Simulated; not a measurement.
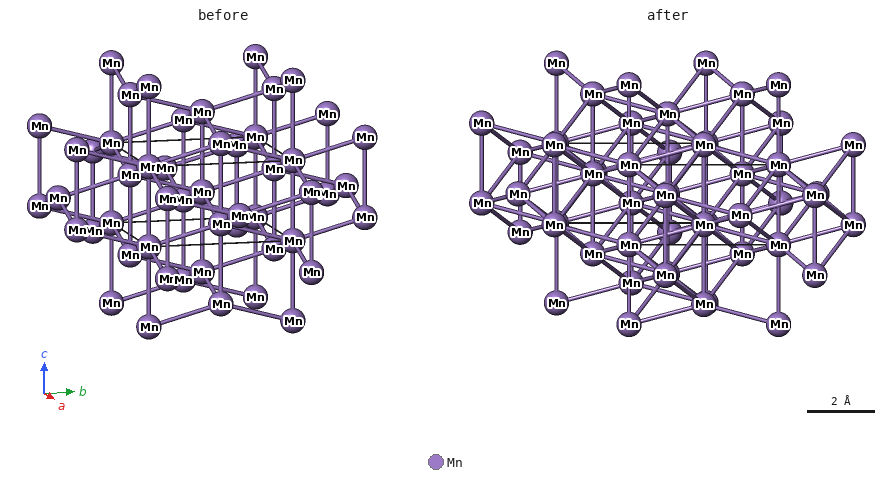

The structure of crystalline Mn (a generated structure, set up in I4_1/amd) before (left) and after (right) a relaxation, at one scale.

A ball-and-stick model of the conventional cell (2 times the calculation's cell), seen slightly off an axis. Lengths and directions refer to the drawn axes.

Phase: beta-Sn type.

Method: DFT, PBE, plane waves (420 eV) with PAW, scalar-relativistic. Settings: plane-wave cutoff 420 eV; k-point mesh 14 × 14 × 10; occupations fermi dirac; smearing width 0.05 eV; collinear spin; cell and atoms relaxed; force threshold 0.01 eV/Å; at most 60 steps.

Q: What changed between the two?

A: The run was cut off at its time limit before the relaxation converged, so the last structure is only a point on the way. The energy falls by 358 meV per atom in 13 geometry steps. Pressure: 3.23 GPa at the start and 0.00 GPa at the end. The atoms keep their places relative to the cell (all moves are under 0.005 Å). The drawn cell changes as follows: a = b 4.488 → 4.511 Å (+0.5 %), c 2.450 → 2.443 Å (−0.3 %), γ 90.0° → 61.1°; the volume changes by −11.8 %. Among the contacts that change: Mn–Mn 3.402 → 2.597 Å, Mn–Mn 2.326 → 2.336 Å, Mn–Mn 2.450 → 2.443 Å. New near contacts form: Mn–Mn (3.40 → 2.60 Å). Bond angles that change, for instance: Mn–Mn–Mn 94.0° → 121.3°, Mn–Mn–Mn 94.0° → 67.5°. The space group (tolerance 0.01 Å) goes from I4_1/amd (No. 141) to Fddd (No. 70).

Time and hardware: the PBE relaxation behind this (2 atoms in its input) was stopped at its time limit after 30 min of wall time on one thread of Intel Xeon Platinum 8259CL (Skylake/Cascade Lake). Launch command: `dft run input.yaml --threads 1 --pin off --max-ram 3584MiB --backend cpu --events-out ev --progress --plain --runs-dir out`. The host was shared, and the program was a development build.
